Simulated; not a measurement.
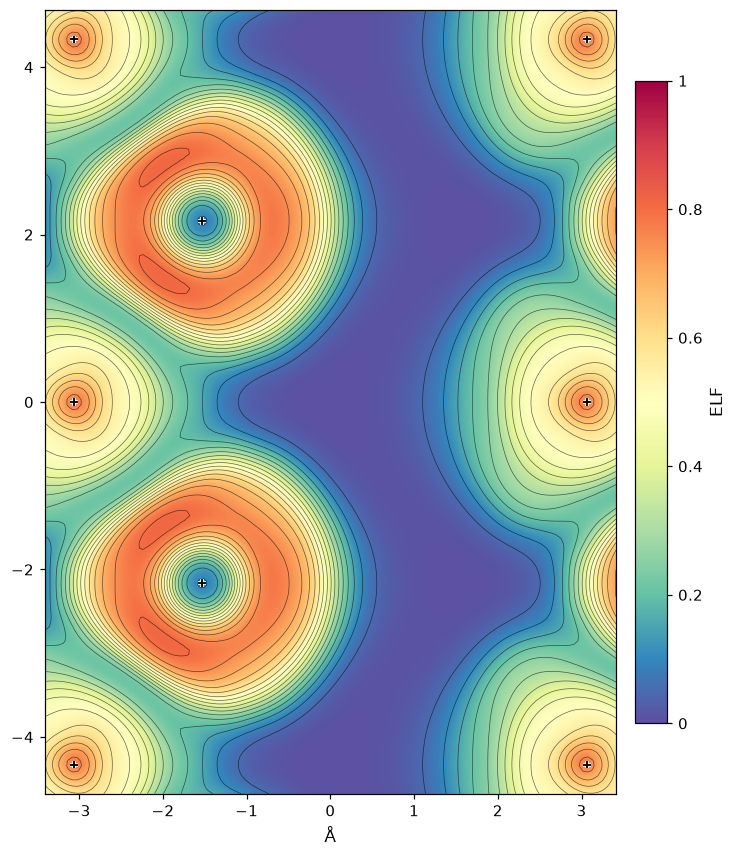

The ELF on a plane through atoms (crosses mark nuclei in the plane).

Method: DFT, HSE06, plane waves, PAW.

Candidates:
A. CaTiO3, a = 3.89 Å, b = 3.89 Å, c = 3.89 Å, α = 90.00°, β = 90.00°, γ = 90.00°. Space group Pm-3m; started from the cubic perovskite prototype, which need not be the ambient phase; changed on purpose from its base cell (hydrostatic strain +1.0%); computed pressure about −7 GPa in this cell; computed without spin polarisation.
B. KTaO3, a = 4.15 Å, b = 4.15 Å, c = 4.15 Å, α = 90.00°, β = 90.00°, γ = 90.00°. Space group Pm-3m; started from the cubic perovskite prototype, which need not be the ambient phase; changed on purpose from its base cell (hydrostatic strain +4.0%); computed pressure about −20 GPa in this cell.
C. HgSe, a = 6.12 Å, b = 6.12 Å, c = 6.12 Å, α = 90.00°, β = 90.00°, γ = 90.00°. Space group F-43m; started from the zincblende prototype, which need not be the ambient phase; changed on purpose from its base cell (hydrostatic strain -1.0%).

### Which system is this?

Candidate C: HgSe on the (101) plane of the conventional cell, which holds Hg and Se. Hg–Se (2.65 Å): the ELF is about 0.35 at the midpoint and 0.20 at its lowest between the atoms.

Timing: 3 timed runs behind this (HSE06 single point; inputs of 2 to 5 atoms) took 17 to 35 s of wall time each, on one NVIDIA H100 GPU, with 2 threads of AMD EPYC 7R13 (Zen 3). The hosts were shared, and the program was a development build.
